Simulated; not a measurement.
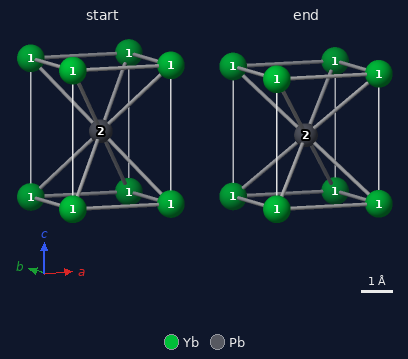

The structure of crystalline YbPb (a generated structure, set up in P4/mmm) before (left) and after (right) a relaxation, at one scale.

A ball-and-stick model of the cell of the calculation, seen slightly off an axis.

Theory: DFT PBE, scalar-relativistic, plane waves, PAW. Set-up: plane-wave cutoff 420 eV; k-point mesh 10 × 10 × 8; occupations gaussian; smearing width 0.05 eV; no spin polarisation; cell and atoms relaxed; force threshold 0.005 eV/Å; at most 80 steps.

### Describe what moved and what it gained.

After 5 accepted moves (7 points after the start) the energy has fallen by 16.9 meV per cell of the calculation. All forces vanish by symmetry, so only the cell relaxes. Pressure: 0.49 GPa at the start and 0.02 GPa at the end. The line search rejected the trial step at point 4 of the run, counted from 0. The SCF was repeated once at an unchanged geometry on a basis and grid sized afresh for the cell, which shifted the energy by 0.3 meV per cell of the calculation at most. The atoms keep their places relative to the cell (all moves are under 0.005 Å). The volume changes by +1.5 %, with a = b 3.537 → 3.680 Å (+4.0 %), c 4.636 → 4.347 Å (−6.2 %). Near-neighbour distances that change, for instance: Yb1–Yb1 3.537 → 3.680 Å, Pb2–Pb2 3.537 → 3.680 Å, Yb1–Pb2 3.410 → 3.391 Å. The space group stays P4/mmm (No. 123). Cost: 12 s on 8 threads of Intel(R) Xeon(R) Platinum 8488C (Sapphire Rapids), with other jobs on the host, peak memory 0.6 GiB.

Limits of the set-up: 4f states are treated without a Hubbard U.
